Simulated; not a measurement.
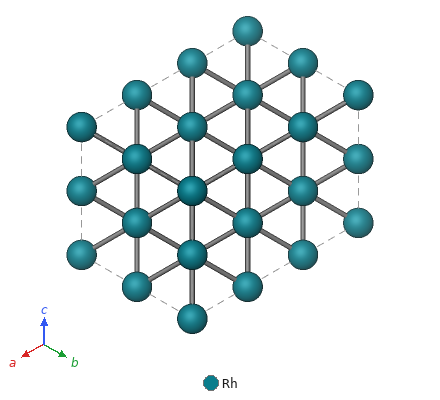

Rh (Im-3m, No. 229): the input geometry of an electronic-structure calculation (not necessarily at equilibrium); the starting structure was generated, so it need not be a known form of this composition.

```
Rh
1.0
     3.02869    0.00000    0.00000
     0.00000    3.02869    0.00000
     0.00000    0.00000    3.02869
Rh
2
Direct
  0.00000 0.00000 0.00000
  0.50000 0.50000 0.50000
```

**What will a HAADF-like image along [111] show? Simulated incoherent Z contrast: every atom adds Z^1.7 spread by a probe of 1.30 Å full width; channelling and multiple scattering are left out. The probe carries 25 % of its weight in a tail 2.5 times as wide.**

The columns repeat on a hexagonal net with a repeat of 2.47 Å (plane group p6mm). All columns are alike (Rh). The shortest distance between visible columns is 2.47 Å in projection. Along the beam the structure repeats every 2.62 Å (by the cell; the image doesn't show it).

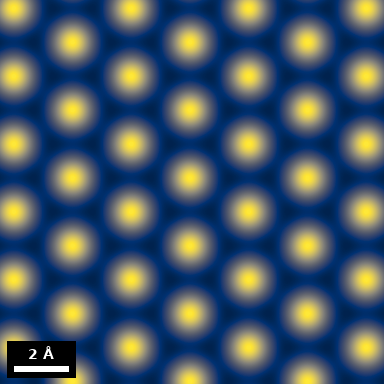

The simulated image.

The HSE06 single point behind this took 96 s on 4 threads (processor not recorded). The program was a development build.
